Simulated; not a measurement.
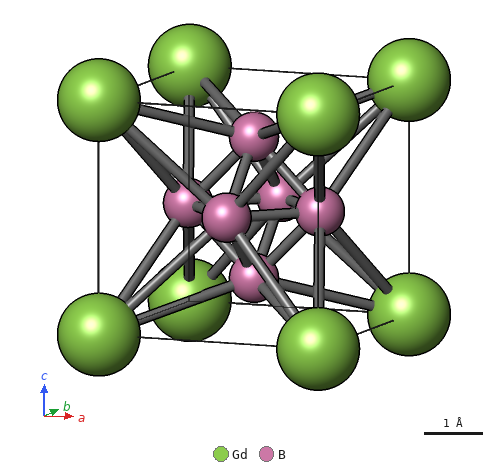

A ball-and-stick rendering, viewed slightly off an axis. The edges of the conventional unit cell are marked.

GdB6, CaB₆ type, space group Pm-3m (No. 221), a = 4.113 Å, b = 4.113 Å, c = 4.113 Å, α = 90.00°, β = 90.00°, γ = 90.00°. The structure was taken from a structure type known for this compound. Earlier steps of the study may have refined or changed the cell and positions. It was run through an electronic-structure code as a DFT input.

This one geometry was computed with an electronic-structure code (DFT, plane waves, PAW) at four levels of theory: LDA, r2SCAN, PBE with spin-orbit coupling and PBEsol.

Question: Which level gives the highest pressure at this volume, and what does that say about its equilibrium volume?

Answer: Highest: PBE with spin-orbit coupling (0.0 GPa), which points to the largest equilibrium volume. Lowest, with the smallest volume: LDA (-7.7 GPa). Levels within 0.5 GPa of each other can't be told apart.

Question: How does the band gap change with the level of theory?

Answer: All levels give a metal.

Question: Collect the results in a table.

Answer:
| level | cutoff (eV) | k-mesh of the run's cell | gap (eV) | pressure (GPa) | absolute moment (μB/atom) |
| --- | --- | --- | --- | --- | --- |
| LDA | 420 | 8×8×8 | metal | -7.7 | 0.97 |
| r2SCAN | 500 | 8×8×8 | metal | -1.8 | 1.01 |
| PBE with spin-orbit coupling | 420 | 8×8×8 | metal | 0.0 | 0.97 |
| PBEsol | 420 | 8×8×8 | metal | -3.2 | 0.98 |

Gaps are taken on the k-mesh, the band path or extra points of each run.

Wall time of the runs with 7 atoms in the input: PBEsol single point, 1.5 s; LDA single point, 1.9 s; r2SCAN single point, 4.3 s; PBE single point with spin-orbit coupling, 25 s. They ran on 4 threads of Intel Xeon 6975P-C (Granite Rapids). Launch command: `dft run input.yaml --threads 4 --pin off --max-ram 8192MiB --backend cpu --events-out ev --progress --plain --runs-dir out`. Each time covers all that its run computed. The hosts were shared, so the times are rough. The program was a development build.
